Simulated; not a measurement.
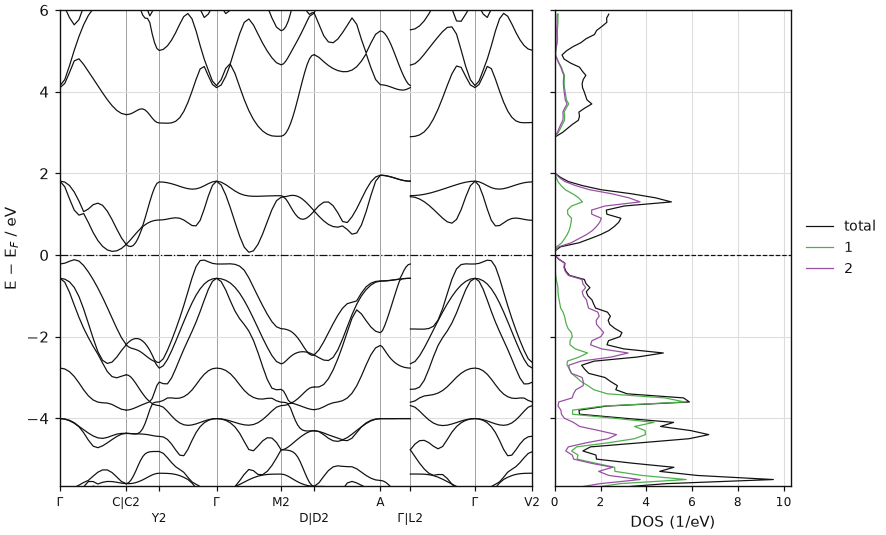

Band structure and density of states. Energies are counted from the Fermi level. The partial curves are projected on Löwdin-orthogonalised atomic shells; they sum to less than the total at higher energies, where shells without a projector contribute.

System: Te₂Pt, space group C2/m, 3 atoms in the cell.

Computed with an electronic-structure code: DFT r2SCAN, scalar-relativistic, plane waves, PAW, no spin polarisation, 10×10×6 k mesh, 500 eV cutoff, Gaussian smearing of 0.01 eV.

Assign each number in the legend. The candidates: Pt, Te.

1 is Pt; 2 is Te.

Read off the fundamental gap and say whether it is direct.

The bands leave a gap. The gap along this path is 0.18 eV and indirect, from the valence-band top between Γ and C to the conduction-band bottom between Γ and M2; the smallest direct gap is 0.57 eV, between Γ and M2.

The structure is an invented one, so it need not be a known or stable phase. Spin-orbit coupling is left out, which matters for Pt and Te.

The r2SCAN single point behind this (3 atoms in its input) took 80 s (wall time) on one thread of Intel Xeon 6975P-C (Granite Rapids), with a peak memory of 1.2 GiB. The host was shared with other jobs. The program was a development build.
